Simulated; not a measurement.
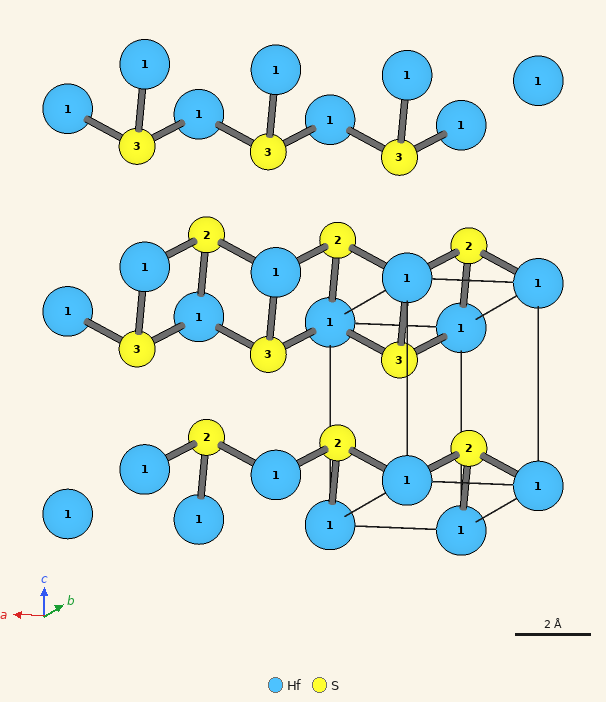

The input geometry (ball-and-stick view of the cell of the calculation, repeated 3 × 1 × 2, seen at an oblique angle; atoms are numbered from 1 in the order of the input). An atom can appear more than once, as a periodic image. Near neighbours in the periodic cell (some may lie outside the picture): Hf has 6 S at 2.52 Å; S has 3 Hf at 2.52 Å.

**Run report: HfS2, band-structure calculation (part 1 of 2)**

- system: HfS2 (P-3m1, 3 atoms in the cell)
- method: DFT, HSE06, plane waves, PAW, no spin polarisation (unnamed code)

The structure was built on a prototype by a generator. The geometry comes from this level: r2scan-rvv10 (a point of a series of strains). It belongs to a series of runs on one base structure; here: epitaxial_xy strain -3.0%. Figures and captions count atoms from 1; the log counts them from 0 in places.

What the program printed:
```
Warning: output.stress: scf.convergence.dr2_threshold = 1e-7 eV (the SCF's general default) is looser than the 3e-10 eV advised for a printed stress (1e-10 eV for each atom of the cell: 3). What an SCF threshold leaves in a stress goes as its square root, and in the free energy as the threshold itself, and one threshold admits the most on a small cell: of the crystals measured, under no hybrid functional and no lock of the moments, on runs that ended without the residual-converged pass, on stresses that held no estimate of that error, the worst erred by over 100 MPa in a component at 1e-7 eV an atom and by under 5 at 1e-10. Set scf.convergence.dr2_threshold to 3e-10 eV or tighter. The threshold is an SCF's pass mark: one that does not reach it within its budget of iterations ends unconverged, or closes short of it on a stop that the run arms, and scf.convergence.dr2_threshold's page says what that costs each kind of run
Warning: output.stress: scf.exx.energy_threshold = 1e-6 eV is looser than the 3e-8 eV advised for a stress under a hybrid functional (1e-8 eV for each atom of the cell: 3). Every SCF of the exchange loop can meet its threshold on dr2 while the loop round them stops early: no threshold on dr2 bounds what that leaves in the stress. Set scf.exx.energy_threshold to 3e-8 eV or tighter. The threshold is the loop's pass mark: a loop that does not reach it within its budget of cycles ends unconverged, and scf.exx.energy_threshold's page has the law
scf.n_extra_bands = 4 over 19 filled bands (N_el = 38.0): the run solves 23 bands
Engine: dft, x86_64-unknown-linux-gnu
Pseudopotentials: kind: paw
Pseudopotential: Hf, paw, valence charge 26, recommended cutoff 420 eV (normal), Hf.paw
Pseudopotential: S, paw, valence charge 6, recommended cutoff 420 eV (normal), S.paw
Functional definition: HSE06
  parameter a = 0.25
  parameter omega = 0.11/bohr
  exchange = pbe_x - a*pbe_x_sr(omega) + a*exact_x_sr(omega)
  correlation = pbe_c
davidson cushion auto → on  (no smearing: the cushion is to keep the highest requested band from converging to the state above it; pin scf.eigensolver.cushion to override)
Crystal: 3 atoms, lattice volume = 63.898 Å³
Basis set: ecut = 420 eV, 1273 PW (Γ), exchange–correlation on 48×48×80 points (8 copies of the dense FFT grid, shifted against one another)
Bands: 23, of which v1, the nominal top of the filled ones, is band 19 counted from 1 (18 counted from 0)
Symmetry: 12 space group operations
Space group: P-3m1 (ITA 164), of the structure as read, at distance tolerance 4.0e-5 Å
k-points: 24 of 144
Non-local potential: Hf, projectors of the file, l = 0: 3, l = 1: 2, l = 2: 2, l = 3: 3
Non-local potential: S, projectors of the file, l = 0: 2, l = 1: 2, l = 2: 2
PAW form: soft (Blöchl's): semilocal exchange-correlation on the pseudo side does not see the compensation charge
PAW frozen core: Hf, regenerated for the run's functional, and the local potential with it (the file was generated under x = pbe(κ = 0.804, μ = 0.2195149727645171), c = pbe(β = 0.06672455060314922))
PAW frozen core: S, regenerated for the run's functional, and the local potential with it (the file was generated under x = pbe(κ = 0.804, μ = 0.2195149727645171), c = pbe(β = 0.06672455060314922))
PAW one-centre angular grid: Hf, 590 points (default); XC on 64 Gauss nodes
PAW one-centre angular grid: S, 110 points (default); XC on 64 Gauss nodes
Initial density: superposition of atomic densities (neutral atoms: chi_scale 0, normalization atom), corrected by the library's trained network
Initial wavefunctions: pseudopotential atomic-orbital guess
Functional: x = pbe(κ = 0.804, μ = 0.2195149727645171), c = pbe(β = 0.06672455060314922), warm-up for x = pbe(κ = 0.804, μ = 0.2195149727645171) + 0.25 (exact − pbe) at short range (hse, ω = 0.20786987370883472 Å⁻¹), c = pbe(β = 0.06672455060314922); HSE06 as pw.x's `hse` composes it (authors' and Libxc's form: `xc: wpbeh`)
SCF iter   1: F=—  HF=-17530.059675 eV  |F-HF|=—  |Δ(HF+E_count)|=         —  Δρ=1.53e-3  dr2=6.69e-4  ethr=1.77e-3  ⟨swp⟩=6.2  Hψ=2369  notcnv=0
preconditioner: auto → none  [insulator: Δε(μ)=0.692 eV  Ē_g=11.842 eV  n_scr=22 (ndim 8)  ℏωp=25.4 eV  f_vac=0.060]
SCF iter   2: F=—  HF=-17530.059803 eV  |F-HF|=—  |Δ(HF+E_count)|=   1.27e-4  Δρ=7.30e-4  dr2=1.99e-4  ethr=1.76e-6  ⟨swp⟩=5.8  Hψ=2377  notcnv=0  defer=6
SCF iter   3: F=—  HF=-17530.059943 eV  |F-HF|=—  |Δ(HF+E_count)|=   1.40e-4  Δρ=4.29e-4  dr2=6.90e-5  ethr=5.23e-7  ⟨swp⟩=4.0  Hψ=1778  notcnv=0
SCF iter   4: F=—  HF=-17530.060058 eV  |F-HF|=—  |Δ(HF+E_count)|=   1.15e-4  Δρ=2.09e-4  dr2=9.62e-5  ethr=1.81e-7  ⟨swp⟩=4.0  Hψ=1588  notcnv=0
iter 5 solved again at ethr=2.99e-9 eV; its pass at ethr=1.81e-7 eV (dr2=1.14e-6 eV) is discarded
SCF iter   5: F=-17530.060048 eV  HF=-17530.060047 eV  |F-HF|=1.56e-6  |Δ(HF+E_count)|=   1.08e-5  Δρ=5.43e-5  dr2=1.08e-6  ethr=2.99e-9  ⟨swp⟩=4.6  Hψ=2899  notcnv=0
SCF 1 stopped early in 5 iterations: F = -17530.060048 eV  dr2 = 1.08e-6
  greatest PAW one-centre occupation: 0.998 electrons in one spin orbital (limit 2), on the Hf atom at site 0 (counted from 0), in its partial waves of l = 0
Initial density: handed on by an earlier stage of this run
Initial wavefunctions: those handed on with the density
Functional: x = pbe(κ = 0.804, μ = 0.2195149727645171) + 0.25 (exact − pbe) at short range (hse, ω = 0.20786987370883472 Å⁻¹), c = pbe(β = 0.06672455060314922); HSE06 as pw.x's `hse` composes it (authors' and Libxc's form: `xc: wpbeh`)
Exchange kernel: α = 0.2500, screened, ω = 0.2079 Å⁻¹, Wigner–Seitz truncation, v(0) = 1046.0535 eV·Å³, q-mesh 6×6×4, nearest image of the exchange supercell L = 21.13 Å, pair-density grid 18×18×27, without the augmentation charges, whose exchange is taken in its separable form by FFT convolution over the k-point mesh (sized by the pseudopotential files, 24×24×40 at the most), smooth part of the exact exchange by density-matrix convolution in up to 3.84 GiB of GPU memory as planned if the GPU has room (build and FFT work areas not counted)
Frozen-core exchange: fock
SCF iter   1: F=—  HF=-17531.800235 eV  |F-HF|=—  |Δ(HF+E_count)|=         —  Δρ=6.30e-3  dr2=5.03e-2  ethr=2.85e-8  ⟨swp⟩=9.0  Hψ=3993  notcnv=0
preconditioner: auto → none  [insulator: Δε(μ)=1.539 eV  Ē_g=14.908 eV  n_scr=22 (ndim 8)  ℏωp=25.4 eV  f_vac=0.059]
SCF iter   2: F=—  HF=-17531.749059 eV  |F-HF|=—  |Δ(HF+E_count)|=   5.12e-2  Δρ=4.15e-3  dr2=2.38e-2  ethr=2.85e-8  ⟨swp⟩=7.7  Hψ=3192  notcnv=0  defer=2
SCF iter   3: F=—  HF=-17531.744455 eV  |F-HF|=—  |Δ(HF+E_count)|=   4.60e-3  Δρ=1.98e-3  dr2=7.01e-3  ethr=2.85e-8  ⟨swp⟩=6.9  Hψ=2811  notcnv=0  defer=5
SCF iter   4: F=—  HF=-17531.758995 eV  |F-HF|=—  |Δ(HF+E_count)|=   1.45e-2  Δρ=1.42e-3  dr2=2.25e-3  ethr=2.85e-8  ⟨swp⟩=5.9  Hψ=2774  notcnv=0
SCF iter   5: F=—  HF=-17531.758000 eV  |F-HF|=—  |Δ(HF+E_count)|=   9.95e-4  Δρ=5.89e-4  dr2=1.63e-4  ethr=2.85e-8  ⟨swp⟩=5.7  Hψ=2337  notcnv=0
SCF iter   6: F=—  HF=-17531.758107 eV  |F-HF|=—  |Δ(HF+E_count)|=   1.07e-4  Δρ=3.02e-4  dr2=6.84e-5  ethr=2.85e-8  ⟨swp⟩=4.4  Hψ=2192  notcnv=0
SCF iter   7: F=-17531.758073 eV  HF=-17531.758075 eV  |F-HF|=1.55e-6  |Δ(HF+E_count)|=   3.22e-5  Δρ=1.07e-4  dr2=5.02e-6  ethr=2.85e-8  ⟨swp⟩=4.0  Hψ=1968  notcnv=0
SCF 2 stopped early in 7 iterations: F = -17531.758073 eV  dr2 = 5.02e-6
  Residual-converged pass: ⟨swp⟩=3.9  Hψ=1367  notcnv=0  max |occ|·‖R‖ = 6.7e-6 eV (tolerance 6.7e-6 eV)  dr2=5.03e-6  dr2_onsite=7.04e-7  max |Δocc| = 0.0e0
  greatest PAW one-centre occupation: 1.002 electrons in one spin orbital (limit 2), on the Hf atom at site 0 (counted from 0), in its partial waves of l = 0
hybrid outer 1: dexx = +1.659e-2 eV, tail = 1.17e-3 eV
Exchange kernel: α = 0.2500, screened, ω = 0.2079 Å⁻¹, Wigner–Seitz truncation, v(0) = 1046.0535 eV·Å³, q-mesh 6×6×4, nearest image of the exchange supercell L = 21.13 Å, pair-density grid 18×18×27, without the augmentation charges, whose exchange is taken in its separable form by FFT convolution over the k-point mesh (sized by the pseudopotential files, 24×24×40 at the most), smooth part of the exact exchange by density-matrix convolution in up to 3.84 GiB of GPU memory as planned if the GPU has room (build and FFT work areas not counted)
Frozen-core exchange: fock
SCF iter   1: F=—  HF=-17531.757835 eV  |F-HF|=—  |Δ(HF+E_count)|=         —  Δρ=1.21e-4  dr2=2.55e-5  ethr=1.53e-5  ⟨swp⟩=2.0  Hψ=1225  notcnv=0
preconditioner: auto → none  [insulator: Δε(μ)=1.480 eV  Ē_g=14.617 eV  n_scr=22 (ndim 8)  ℏωp=25.4 eV  f_vac=0.062]
SCF iter   2: F=—  HF=-17531.757833 eV  |F-HF|=—  |Δ(HF+E_count)|=   2.10e-6  Δρ=3.90e-5  dr2=5.09e-7  ethr=5.73e-8  ⟨swp⟩=4.0  Hψ=1732  notcnv=0
SCF iter   3: F=—  HF=-17531.757835 eV  |F-HF|=—  |Δ(HF+E_count)|=   2.16e-6  Δρ=1.89e-5  dr2=4.02e-7  ethr=8.00e-10  ⟨swp⟩=4.4  Hψ=2055  notcnv=0
SCF iter   4: F=—  HF=-17531.757835 eV  |F-HF|=—  |Δ(HF+E_count)|=   2.28e-7  Δρ=3.42e-6  dr2=1.14e-8  ethr=8.00e-10  ⟨swp⟩=3.0  Hψ=1633  notcnv=0
SCF iter   5: F=—  HF=-17531.757835 eV  |F-HF|=—  |Δ(HF+E_count)|=   4.71e-8  Δρ=2.34e-6  dr2=5.89e-9  ethr=1.41e-11  ⟨swp⟩=5.1  Hψ=1954  notcnv=0
SCF iter   6: F=-17531.757835 eV  HF=-17531.757835 eV  |F-HF|=2.47e-10  |Δ(HF+E_count)|=   1.53e-9  Δρ=4.51e-7  dr2=2.55e-10  ethr=1.40e-11  ⟨swp⟩=3.0  Hψ=1342  notcnv=0
SCF 3 converged in 6 iterations: F = -17531.757835 eV  dr2 = 2.55e-10
  Residual-converged pass: ⟨swp⟩=3.0  Hψ=1532  notcnv=0  max |occ|·‖R‖ = 5.2e-7 eV (tolerance 5.4e-7 eV)  dr2=2.57e-10  dr2_onsite=4.35e-10  max |Δocc| = 0.0e0
hybrid outer 2: dexx = +2.263e-6 eV, tail = 7.24e-8 eV, Δε = 5.22e-3 eV (about 1.59e-4 eV left of the loop's levels), ΔF = 2.14e-2 eV/Å (tail 3.07e-3)
Exchange kernel: α = 0.2500, screened, ω = 0.2079 Å⁻¹, Wigner–Seitz truncation, v(0) = 1046.0535 eV·Å³, q-mesh 6×6×4, nearest image of the exchange supercell L = 21.13 Å, pair-density grid 18×18×27, without the augmentation charges, whose exchange is taken in its separable form by FFT convolution over the k-point mesh (sized by the pseudopotential files, 24×24×40 at the most), smooth part of the exact exchange by density-matrix convolution in up to 3.84 GiB of GPU memory as planned if the GPU has room (build and FFT work areas not counted)
Frozen-core exchange: fock
SCF iter   1: F=—  HF=-17531.757835 eV  |F-HF|=—  |Δ(HF+E_count)|=         —  Δρ=3.41e-6  dr2=6.85e-9  ethr=9.53e-10  ⟨swp⟩=3.7  Hψ=1326  notcnv=0
preconditioner: auto → none  [insulator: Δε(μ)=1.482 eV  Ē_g=14.618 eV  n_scr=22 (ndim 8)  ℏωp=25.4 eV  f_vac=0.062]
SCF iter   2: F=-17531.757835 eV  HF=-17531.757835 eV  |F-HF|=2.20e-9  |Δ(HF+E_count)|=  4.95e-10  Δρ=1.26e-6  dr2=1.10e-9  ethr=1.62e-11  ⟨swp⟩=4.0  Hψ=1647  notcnv=0
SCF 4 converged in 2 iterations: F = -17531.757835 eV  dr2 = 1.10e-9
  Residual-converged pass: ⟨swp⟩=3.0  Hψ=1430  notcnv=0  max |occ|·‖R‖ = 7.5e-7 eV (tolerance 7.5e-7 eV)  dr2=1.11e-9  dr2_onsite=4.42e-9  max |Δocc| = 0.0e0
```

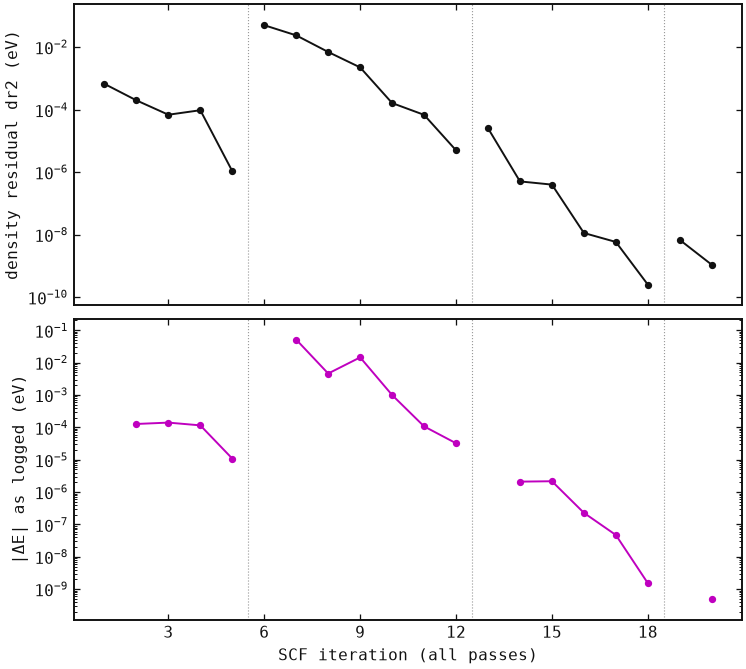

Convergence of the self-consistent field: density residual dr2 and size of the energy change against the SCF iteration. The run starts with a semilocal functional; after that each stretch between dotted lines is one SCF of the hybrid functional between two exact rebuilds of the exchange operator by the outer loop. Early passes are stopped at a loose threshold. The passes take 5, 7, 6 and 2 iterations.

```
hybrid outer 3: dexx = +1.509e-9 eV, tail = 1.13e-8 eV, Δε = 1.29e-4 eV (about 6.89e-5 eV left of the loop's levels), ΔF = 8.18e-5 eV/Å (tail 3.93e-4)
NSCF: frozen V_eff on 8 k-points
hybrid SCF converged: 3 outer / 15 inner (+5 warm-up), last move |dexx| = 1.51e-9 eV, tail = 1.13e-8 eV
Stability not checked: this state was not tested for a lower state beside it, because the functional holds exact exchange (a hybrid, or Hartree-Fock), whose exchange loop this test does not read (fock_operator; see scf.lower_state_search)
Free energy (F): -17531.757835 eV
Frozen-core exchange: fock
Harris-Foulkes:  -17531.757835 eV  (|F-HF|=2.20e-9)
Internal energy: -17531.757835 eV  (E = F + TS)
E sigma→0 (E₀):  -17531.757835 eV
Fermi energy:    9.298845 eV
--- Per-component energies (eV) ---
  E_band       = -271.658049
  E_kinetic    = 632.953321
  E_local      = -8184.762434  (includes V_loc(G=0)·N_el)
  E_nonlocal   = -1201.648247
  E_hartree    = 3787.964927
  E_xc         = -392.984351
  E_vxc        = -350.898944  (∫ρ·V_xc dr)
  E_exx        = -137.990311  (= α·E_x^exact, valence–valence)
  E_paw        = -8079.339549  (= ΣΔE_a)
  E_vpaw       = 1532.751348  (= ΣTr[D̂ρ^β])
  E_aug_tail   = 0.000002  (compensation charges beyond the density's cutoff)
  E_ewald      = -3956.916519
  E_core_change = 0.965325  (= ΣΔE_core)
  E_smearing   = -0.000000  (= −TS)
  E_closure    = 0.000001  (closes the sum)
  Σ components = -17531.757835   (vs F -17531.757835, Δ=0.00e0)
--- Forces (eV/Å), atoms counted from 1 ---
  atom   1  Hf    -0.00000000    -0.00000000     0.00000000
  atom   2  S      0.00000000     0.00000000    -0.05864507
  atom   3  S     -0.00000000    -0.00000000     0.05864507
  max |Σ_I F_I| component: 9.25e-18 eV/Å
--- Stress (GPa, compression-positive) ---
        7.230040       0.000000      -0.000000
        0.000000       7.230040      -0.000000
       -0.000000      -0.000000       1.557756
  P = ⅓ Tr σ = 5.3393 GPa (53.393 kbar)
--- Band table (eV; the first three rows and the last of 24) ---
  k-point 0: bands = ["-55.8734", "-23.2136", "-23.0483", "-23.0483", "-5.8598", "-5.8080", "-5.7927", "-5.7927", "-5.7787", "-5.7787", "-5.7727", "-5.5385", "-3.5235", "3.5878", "6.2744", "6.2744", "9.0857", "9.2988", "9.2988", "12.2035", "12.2035", "12.5485", "15.6794"]
```

The HSE06 single point behind this (3 atoms in its input) took 29 s (wall time) on one NVIDIA H100 GPU, with 2 threads of AMD EPYC 7R13 (Zen 3). The host was shared, so the time is rough. The unnamed code was a development build.
